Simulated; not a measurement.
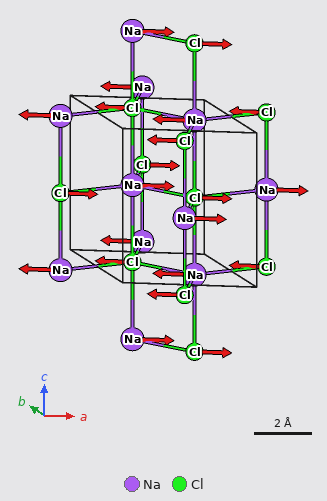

The lowest optical mode of solid NaCl (a generated structure), space group P6₃/mmc (No. 194), at the zone centre. The red arrows give the relative displacements of the atoms. The picture is a ball-and-stick view of the cell of the calculation, seen slightly off an axis.

Computed with an electronic-structure code, DFT PBE, scalar-relativistic, plane waves, PAW. Set-up: plane-wave cutoff 420 eV; k-point mesh 6 × 6 × 4; occupations fixed; no spin polarisation.

Frequencies are those without the non-analytic (LO–TO) term.

Is this crystal at a minimum with respect to the drawn distortion?

Yes: this softest mode has a real frequency, and so have all others here. That speaks for this wave vector alone: the rest of the zone isn't judged here. This is the E₂g mode (doubly degenerate; one member of the set is drawn) at 84 cm⁻¹, the lowest optical level, Raman-active by symmetry. All motion is along a; atoms of one kind move against one another, with no net shift of any sublattice; it mainly bends the Cl–Na bonds; the kinetic energy is shared as Cl 58 %, Na 42 %.

Cost: the PBE phonon run behind this took 2.5 min on one thread of Arm Neoverse V1, with a peak memory of 0.75 GiB. The command was `dft run input.yaml --threads 1 --pin off --max-ram 2560MiB --backend cpu --events-out ev --progress --plain --runs-dir out`. The host was shared, so the time is rough. The program was a development build.
